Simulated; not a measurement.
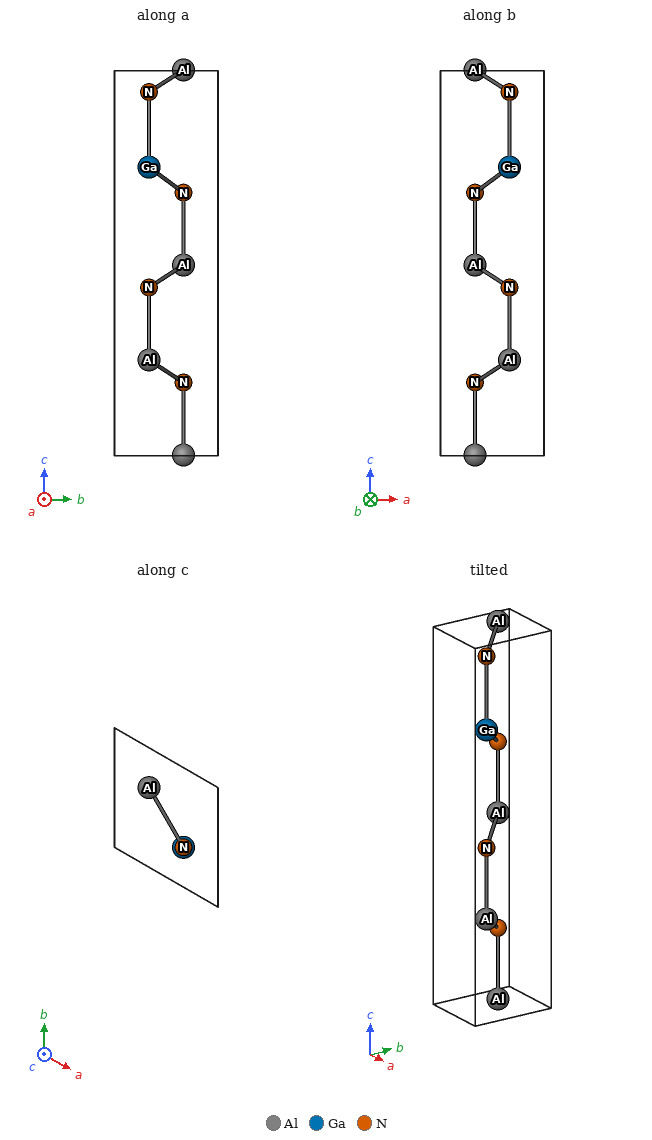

Structure drawing (ball-and-stick), viewed along the a axis, along the b axis, along the c axis and slightly off an axis. The conventional unit cell is outlined; an atom on or near a face, edge or corner is repeated at each equivalent position.

Lattice parameters: a = 3.125 Å, b = 3.125 Å, c = 10.073 Å, α = 90.00°, β = 90.00°, γ = 120.00°.

**Convert the drawing into a table of Wyckoff sites, with free fractional coordinates to two decimals.**

Space group P3m1 (No. 156).
```csv
atom,site,x,y,z
Al,1b,0.3333,0.6667,0.00
Al,1b,0.3333,0.6667,0.50
Al,1c,0.6667,0.3333,0.25
Ga,1c,0.6667,0.3333,0.75
N,1b,0.3333,0.6667,0.19
N,1b,0.3333,0.6667,0.68
N,1c,0.6667,0.3333,0.44
N,1c,0.6667,0.3333,0.94
```

Its origin is a structure type filled with these elements by a generator (whether the compound takes this form wasn't checked). What is shown is the relaxed result from DFT, r2SCAN, plane waves, PAW.

The r2SCAN relaxation behind this (8 atoms in its input) needed 19 s (wall time) on 4 threads of Arm Neoverse V1, with a peak memory of 0.56 GiB. The host was shared, and the program was a development build.
